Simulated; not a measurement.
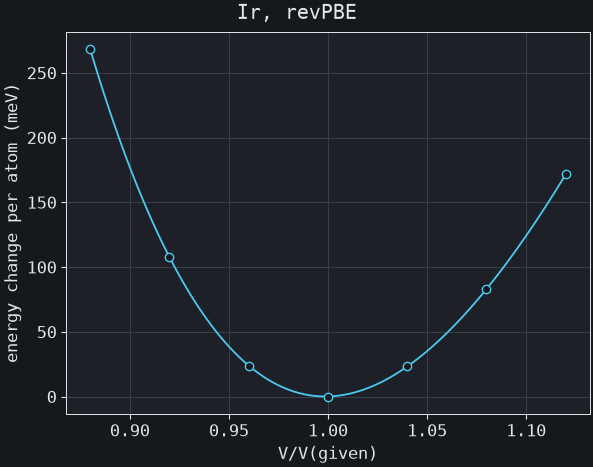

Plotted: energy change per atom against V/V(given) for Ir, space group P6/mmm (No. 191).

The given structure:
```yaml
crystal:
  lattice:
    - [4.39192, 0.00000, 0.00000]
    - [-2.19596, 3.80351, 0.00000]
    - [0.00000, 0.00000, 2.71331]
  atoms:
    - { symbol: Ir, position: [0.00000, 0.00000, 0.00000] }
    - { symbol: Ir, position: [0.33333, 0.66667, 0.50000] }
    - { symbol: Ir, position: [0.66667, 0.33333, 0.50000] }
```

Computed with an electronic-structure code: plane-wave DFT, scalar-relativistic PAW made under PBE with cores redone for the functional, no dispersion; the given relaxed cell is scaled uniformly, energy at zero smearing counts from the unscaled cell, pressure at the given Fermi-Dirac smearing is positive in compression. Level: revPBE, no spin polarisation.

```json
{"setting": "wave cutoff", "value": "420 eV"}
{"setting": "smearing width", "value": "0.1 eV"}
{"setting": "k mesh", "value": "11×11×15"}
```

V(given) is 15.11 Å³/atom.

From this curve and the settings, what does the calculation give for the pressure at the same points?

The pressure falls from 54.79 GPa at V/V(given) 0.88 to −26.13 GPa at 1.12, and changes sign near 1.00.

| V/V(given) | pressure (GPa) |
| --- | --- |
| 0.88 | 54.79 |
| 0.92 | 31.96 |
| 0.96 | 14.05 |
| 1.00 | 0.00 |
| 1.04 | −10.98 |
| 1.08 | −19.53 |
| 1.12 | −26.13 |

Time and hardware: 7 timed runs behind this (revPBE equation of state; inputs of 3 atoms) took 4.2 to 8.3 s of wall time each (median 4.5 s), on 2 threads (processor not recorded). The program was a development build.
